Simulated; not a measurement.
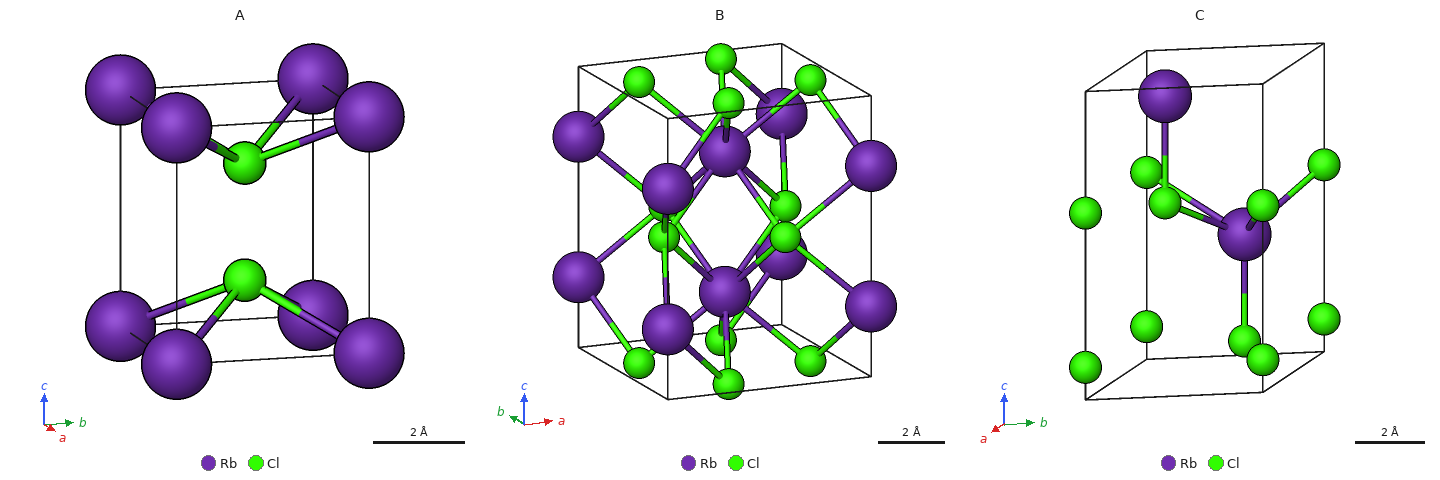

Three structures of RbCl2, each relaxed to rest (conventional cells in solid outline, small ones repeated, each panel with its own scale). Method: DFT PBE, scalar-relativistic, plane waves, PAW, without spin polarisation.

### What are the structures shown?

A: 3 atoms a cell on a primitive tetragonal lattice, P4/mmm; B: 12 atoms a cell on a body-centred tetragonal lattice, I4/mcm; C: 6 atoms a cell on a primitive hexagonal lattice, P6_3mc.

### Which of these is lowest in energy, and how far above it do the others lie?

A, then B (+177 meV/atom) and C (+224 meV/atom), energies at zero smearing.

### Collect the results in a table.

| panel | structure | E − E(lowest) (meV/atom) | volume (Å³/atom) | gap (eV) |
| --- | --- | --- | --- | --- |
| A | P4/mmm | 0 | 35.3 | metal |
| B | I4/mcm | 177 | 33.7 | metal |
| C | P6_3mc | 224 | 37.8 | metal |

Some of these may be structure types tried for this composition rather than known phases, and the most stable form need not be among them. Gaps are taken on the k-mesh, the band path or extra points of each run.

Time and hardware: 3 timed runs behind this (PBE cell relaxation; inputs of 3 to 6 atoms) needed 44 s to 4.9 min of wall time each, on one thread of Arm Neoverse V2 or Intel Xeon Platinum 8259CL (Skylake/Cascade Lake). The hosts were shared, and the program was a development build.
